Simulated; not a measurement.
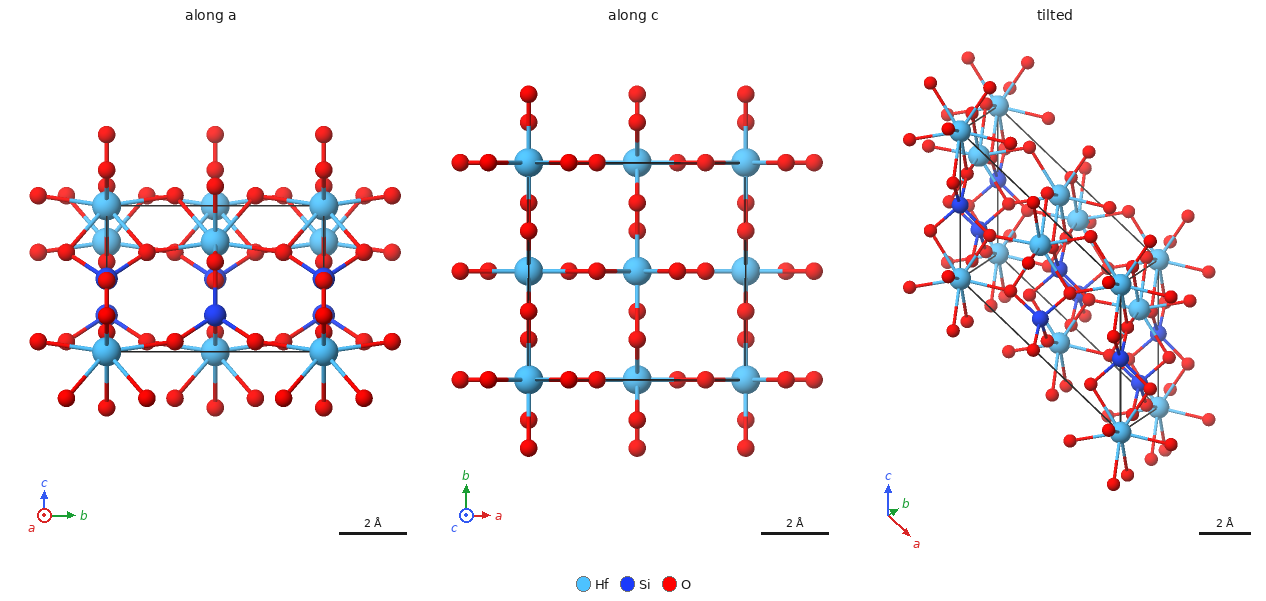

An orthographic ball-and-stick view of the structure, along the a axis, along the c axis and slightly off an axis. The edges of the conventional unit cell are marked. Some neighbours outside the box are added.

State composition, symmetry and coordination.

- Chemical formula HfSiO₄.
- Space group Cm (No. 8), lattice base-centred monoclinic.
- Cell content: 4 Hf, 4 Si, 16 O, that is 4 formula units.
- Around each Hf lie eight O at about 2.1 to 2.3 Å. About every Si there are four O in a distorted tetrahedral arrangement at about 1.6 to 1.7 Å. About every O there are two Hf and one Si (about 2.1 to 2.3 Å to Hf, 1.6 to 1.7 Å to Si). Some metal-metal contacts may not be counted.
- The bonds build a three-dimensional framework.

It goes back to a structure as deposited in the Crystallography Open Database. The cell was then strained or its atoms displaced on purpose. The program was used for an electronic-structure calculation on it.

At this level of theory the cell isn't at rest (compressed, at 7 GPa and force components up to 2.0 eV/Å), so its distances can differ from those at equilibrium, the more so the softer the solid.

Cost: the run behind this (12 atoms in its input) took 12 s (wall time) on one thread of AMD EPYC 9R45 (Zen 5), with a peak memory of 0.59 GiB. Launch command: `dft run input.yaml --threads 1 --pin off --max-ram 3072MiB --backend cpu --events-out ev --progress --plain --runs-dir out`. The host was shared, so the time is rough. The program was a development build.
